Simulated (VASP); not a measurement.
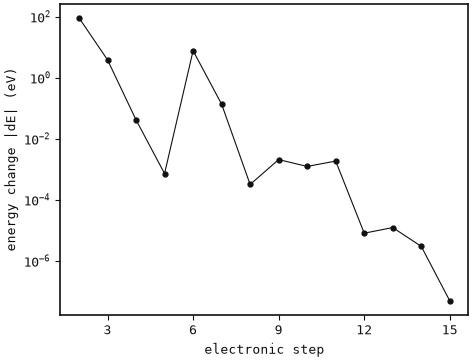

The plot shows the electronic steps of a calculation: energy change |dE|.

BaO (2 atoms in the cell), run with VASP.

INCAR
```
ENCUT = 520.000000
SIGMA = 0.010000
EDIFF = 1.00e-07
ALGO = Normal
METAGGA = R2SCAN
PREC = Accurate
IBRION = -1
ISIF = 2
ISMEAR = 0
NBANDS = 15
NSW = 0
LASPH = .TRUE.
LCHARG = .FALSE.
LWAVE = .FALSE.
LREAL = .FALSE.
NELM = 100
```

KPOINTS
```
KPOINTS created by Atomic Simulation Environment
0
Monkhorst-Pack
8 8 8
0 0 0
```

POSCAR
```
Ba O
 1.0000000000000000
     0.0000000000000000    2.7165038279000000    2.7165038279000000
     2.7165038279000000    0.0000000000000000    2.7165038279000000
     2.7165038279000000    2.7165038279000000    0.0000000000000000
 Ba  O
   1   1
Cartesian
  0.0000000000000000  0.0000000000000000  0.0000000000000000
  2.7165038279000000  2.7165038279000000  2.7165038279000000
```

Question: Was self-consistency reached?

Answer: The run converged; it took 15 steps. The energy change falls unevenly and jumps up by a factor of two or more twice on the way down, most sharply at step 6 (by about 4 orders of magnitude). The jump at step 6 comes where the charge density, held fixed for the first 5 steps, starts to be updated.

Run time: the VASP run behind this (2 atoms in its input) took 2 min on one MPI rank of Intel Xeon Platinum 8488C. Launch command: `mpirun -np 1 vasp_std`. The host was shared, so the time is rough.
